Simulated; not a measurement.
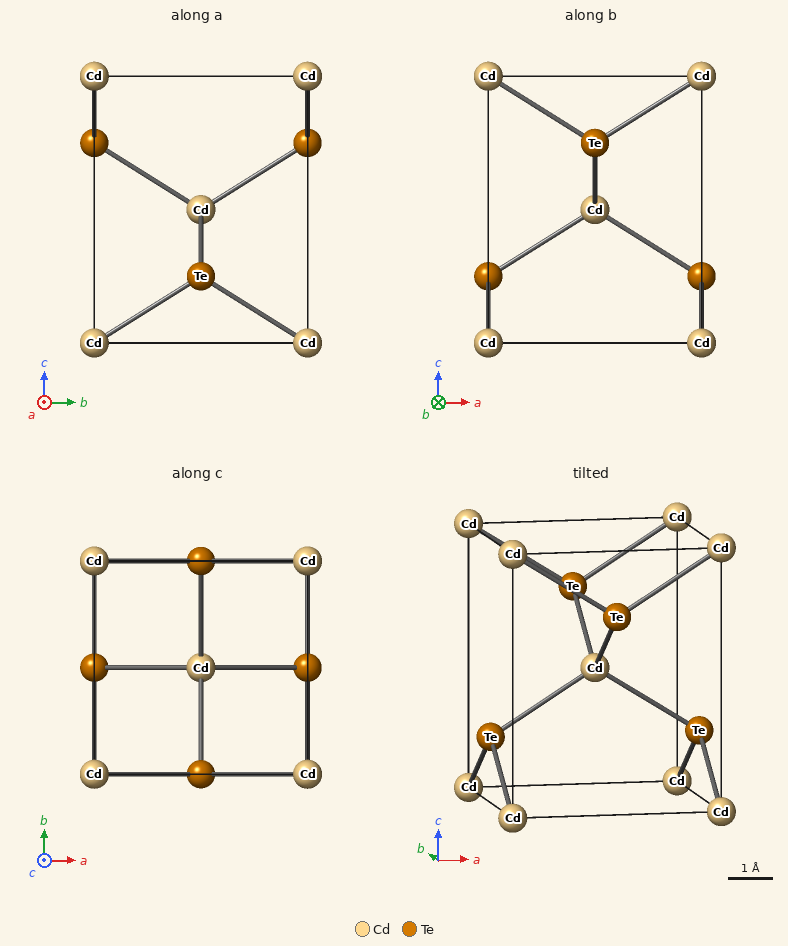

Ball-and-stick representation of a periodic structure, projected along the a axis, along the b axis, along the c axis and slightly off an axis. The lines enclose the conventional unit cell; boundary atoms appear with their images.

Lattice parameters: a = 4.8682 Å, b = 4.8682 Å, c = 6.0903 Å, α = 90.000°, β = 90.000°, γ = 90.000°.

### Reconstruct the structure as a CIF with its space group and independent sites.

```cif
data_structure
_symmetry_space_group_name_H-M 'I -4 m 2'
_symmetry_Int_Tables_number 119
_cell_length_a 4.8682
_cell_length_b 4.8682
_cell_length_c 6.0903
_cell_angle_alpha 90.000
_cell_angle_beta 90.000
_cell_angle_gamma 90.000
_cell_volume 144.33
loop_
_atom_site_label
_atom_site_type_symbol
_atom_site_symmetry_multiplicity
_atom_site_Wyckoff_symbol
_atom_site_fract_x
_atom_site_fract_y
_atom_site_fract_z
_atom_site_occupancy
Cd1 Cd 2 a 0.0000 0.0000 0.0000 1
Te1 Te 2 c 0.5000 0.0000 0.7500 1
```

The initial geometry was a structure type filled with these elements by a generator (whether the compound takes this form wasn't checked). The cell was then strained or its atoms displaced on purpose. The program was used for an electronic-structure calculation on it.

Run time: the PBE single point behind this (2 atoms in its input) took 1.7 s (wall time) on 4 threads (processor not recorded). The program was a development build.
